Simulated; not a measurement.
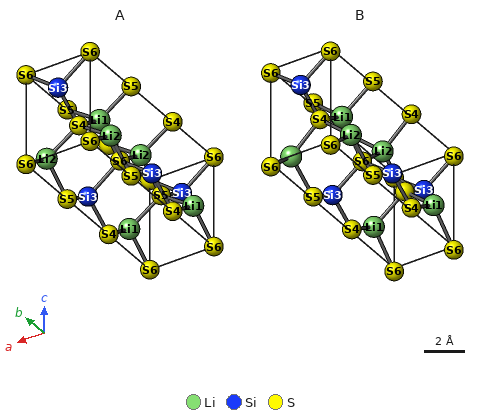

Two geometries of crystalline Li₂SiS₃ (built on the Cu2GeS3-44 type type), drawn at one scale. One is the start of a relaxation, the other its converged end. The picture is a ball-and-stick view of the conventional cell (2 times the calculation's cell), seen from a free direction. Lengths and directions refer to the drawn axes.

These are results of DFT, PBEsol, plane waves, PAW, not measurements. Settings: plane-wave cutoff 420 eV; k-point mesh 6 × 6 × 6; occupations fermi dirac; smearing width 0.03 eV; no spin polarisation; cell and atoms relaxed; force threshold 0.01 eV/Å; at most 120 steps.

### Which one is relaxed?

Structure B is the relaxed one. Over 6 accepted moves (8 points after the start) the energy falls by 130 meV per atom. Largest force component: 2 eV/Å at the start, 0.0017 eV/Å at the end. The pressure goes from −5.69 to 0.00 GPa. The line search rejected the trial step at point 3 of the run, counted from 0. The SCF was repeated once at an unchanged geometry on a basis and grid sized afresh for the cell, which shifted the energy by less than 0.05 meV per atom at most. The atom that moves furthest relative to the cell is S6 (0.20 Å along −c). By element the largest moves are S 0.20 Å, Si 0.05 Å, Li 0.02 Å. The drawn cell changes as follows: a 3.827 → 3.571 Å (−6.7 %), b 11.349 → 11.308 Å (−0.4 %), c 5.385 → 5.634 Å (+4.6 %); the volume changes by −2.7 %. Near-neighbour distances that change, for instance: Si3–S4 2.258 → 2.073 Å, Si3–S6 2.408 → 2.254 Å, Li1–S6 2.351 → 2.489 Å, Li1–S4 2.330 → 2.395 Å. Among the angles between lasting bonds that change: Li2–S4–Li2 111.0° → 98.7°, S4–Li2–S4 111.0° → 98.7°, Li1–S6–Li2 107.2° → 97.1°. The space group stays Imm2 (No. 44).

Timing: the PBEsol relaxation behind this (6 atoms in its input) took 22 s on 2 threads of Intel Xeon 6975P-C (Granite Rapids), with a peak memory of 0.46 GiB. The command was `dft run input.yaml --threads 2 --pin off --max-ram 2211MiB --backend cpu --events-out ev --progress --plain --runs-dir out`. The host was shared, so the time is rough. The program was a development build.
